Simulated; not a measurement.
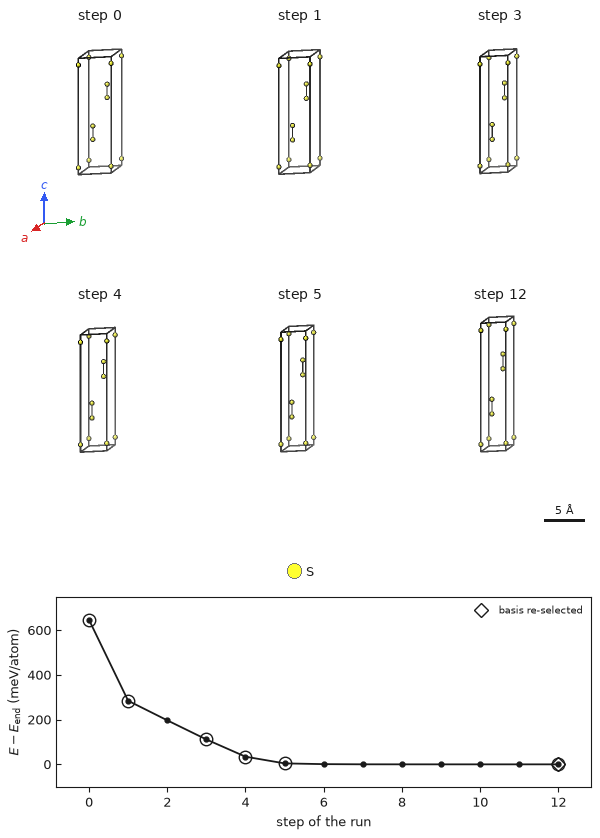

Frames of a relaxation of solid S (a generated structure, set up in R-3m), marked on the history of the run. The picture is a ball-and-stick view of the conventional cell (3 times the calculation's cell), seen slightly off an axis. Lengths and directions refer to the drawn axes.

The start is a swapped structure.

Level of theory: DFT, PAW plane waves, PBE. (plane-wave cutoff 420 eV; k-point mesh 9 × 9 × 9; occupations fermi dirac; smearing width 0.1 eV; no spin polarisation; cell and atoms relaxed; at most 60 steps)

### Describe the path.

The largest moves relative to the cell, 0.011 Å, are those of S atoms. The volume changes by −35.2 %, with a = b 4.181 → 3.200 Å (−23.5 %), c 15.019 → 16.603 Å (+10.5 %). Among the contacts that change: S–S 1.733 → 1.893 Å. The space group stays R-3m (No. 166). The energy falls by 646 meV per atom in 11 accepted moves (12 points after the start). The largest force component goes from 8 to 0.00037 eV/Å. The pressure goes from 7.76 to 0.01 GPa. At 1 point the geometry stayed and the basis and grid were re-selected for the new cell (energy shift of less than 0.05 meV per atom at most each time). Energy changes below include the shifts from bases selected anew. From step 0 to 1: S atoms move most (0.07 Å), volume −9.8 %, energy −362 meV per atom. From step 1 to 3: volume −18.7 %, energy −173 meV per atom. From step 3 to 4: volume −11.0 %, energy −77.1 meV per atom. From step 4 to 5: S atoms move most (0.03 Å), volume −9.4 %, energy −30.0 meV per atom. From step 5 to 12: S atoms move most (0.07 Å), volume +9.5 %, energy −4.3 meV per atom.

| step | E − E(0), meV/atom | largest force component, eV/Å | pressure, GPa | volume, Å³/atom | note |
| --- | --- | --- | --- | --- | --- |
| 0 | 0.00 | 7.9578 | 7.76 | 37.901 |  |
| 1 | -361.77 | 1.0236 | -0.87 | 34.200 |  |
| 2 | -449.28 | 0.0532 | -2.80 | 30.985 |  |
| 3 | -534.81 | 0.4735 | -3.56 | 27.793 |  |
| 4 | -611.88 | 0.5100 | -2.79 | 24.742 |  |
| 5 | -641.90 | 0.1200 | 0.60 | 22.409 |  |
| 6 | -645.26 | 0.0051 | 0.28 | 23.391 |  |
| 7 | -646.03 | 0.0510 | 0.14 | 24.065 |  |
| 8 | -646.14 | 0.0004 | 0.03 | 24.238 |  |
| 9 | -646.19 | 0.0297 | 0.07 | 24.514 |  |
| 10 | -646.19 | 0.0169 | -0.04 | 24.556 |  |
| 11 | -646.20 | 0.0001 | 0.00 | 24.543 |  |
| 12 | -646.21 | 0.0004 | 0.01 | 24.543 | same geometry, new basis |

Time and hardware: the run behind this (2 atoms in its input) took 29 s of wall time on 2 threads (processor not recorded). Command: `dft run input.yaml --threads 2 --pin off --max-ram 3584MiB --backend cpu --events-out ev --progress --plain --runs-dir out`. The program was a development build.
